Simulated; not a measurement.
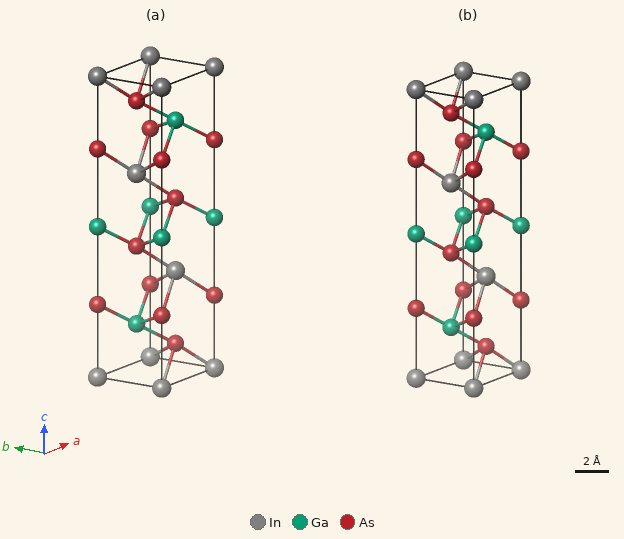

The structure of a crystal of InGaAs₂ (built on the LiGaO2-166 type type) before (left) and after (right) a relaxation, at one scale.

Style: ball-and-stick. Shown: the conventional cell (3 times the calculation's cell), from a free direction. Lengths and directions refer to the drawn axes.

Computed with DFT, PBEsol, plane waves, PAW.

The input:
```yaml
crystal:
  lattice:
    - [2.10132733, 1.2132019, 6.95790327]
    - [-2.10132733, 1.2132019, 6.95790327]
    - [0.0, -2.42640379, 6.95790327]
  atoms:
    - { symbol: In, position: [0.0, 0.0, 0.0] }
    - { symbol: Ga, position: [0.5, 0.5, 0.5] }
    - { symbol: As, position: [0.758523, 0.758523, 0.758523] }
    - { symbol: As, position: [0.241477, 0.241477, 0.241477] }
kpoints:
  mp_grid: { grid: [6, 6, 6] }
hamiltonian:
  xc: pbesol
scf:
  occupations: { method: fermi_dirac, width: 0.03 }
relax:
  f_tol: 0.01
  cell: {}
  max_steps: 120
```

Launched with:
```bash
dft run input.yaml --threads 2 --pin off --max-ram 2211MiB --backend cpu --events-out ev --progress --plain --runs-dir out
```

### What changed between the two?

The energy falls by 1.045 eV per cell of the calculation in 4 accepted moves (5 points after the start). The largest force component goes from 0.017 to 0.00089 eV/Å. Pressure: −10.55 GPa at the start and −0.03 GPa at the end. At 1 point the geometry stayed and the basis and grid were re-selected for the new cell (energy shift of 3.4 meV per cell of the calculation at most each time). The largest moves relative to the cell, 0.016 Å, are those of As3 and As4. As3 goes along −c. In and Ga stay in place. The drawn cell changes as follows: a = b 4.203 → 3.773 Å (−10.2 %), c 20.874 → 20.033 Å (−4.0 %); the volume changes by −22.7 %. Near-neighbour distances that change, for instance: In1–As3 3.093 → 2.841 Å, Ga2–As3 2.885 → 2.653 Å. Among the angles between lasting bonds that change: As3–Ga2–As3 93.5° → 90.6°, Ga2–As4–Ga2 93.5° → 90.6°, As3–Ga2–As4 86.5° → 89.4°. The space group stays R-3m (No. 166). Cost: 51 s on 2 threads of Intel(R) Xeon(R) Processor @ 2.50GHz (Skylake/Cascade Lake) (shared host), peak memory 0.49 GiB.
